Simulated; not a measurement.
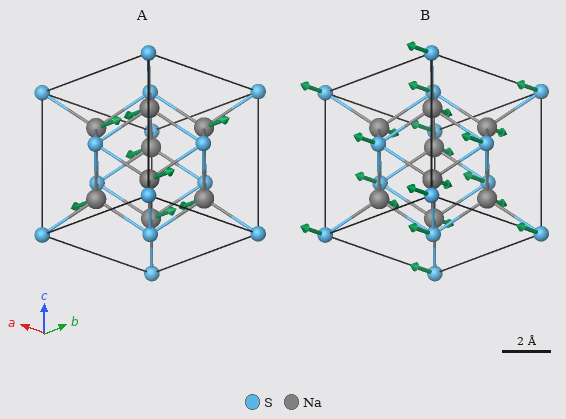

Modes of a crystal of Na₂S (a generated structure) at a fixed volume, space group Fm-3m (No. 225), at the zone centre (one member of each degenerate set). The green arrows are the displacements of the atoms (eigenvector over the root of the mass), of arbitrary overall length and sign. A ball-and-stick model of the conventional cell (4 times the calculation's cell), seen from a free direction. Lengths and directions refer to the drawn axes.

Level of theory: DFT PBE+D3(BJ), scalar-relativistic, plane waves, PAW.

Frequencies are those without the non-analytic (LO–TO) term.

> Which are infrared-active and which Raman-active?

A is T₂g, Raman-active by symmetry (198 cm⁻¹). B is T₁u, infrared-active by symmetry (220 cm⁻¹). The crystal has a centre of inversion, so no mode is both.

Timing: the PBE+D3(BJ) phonon run behind this took 76 s (wall time) on one thread of Arm Neoverse N1. The host was shared, so the time is rough. The program was a development build.
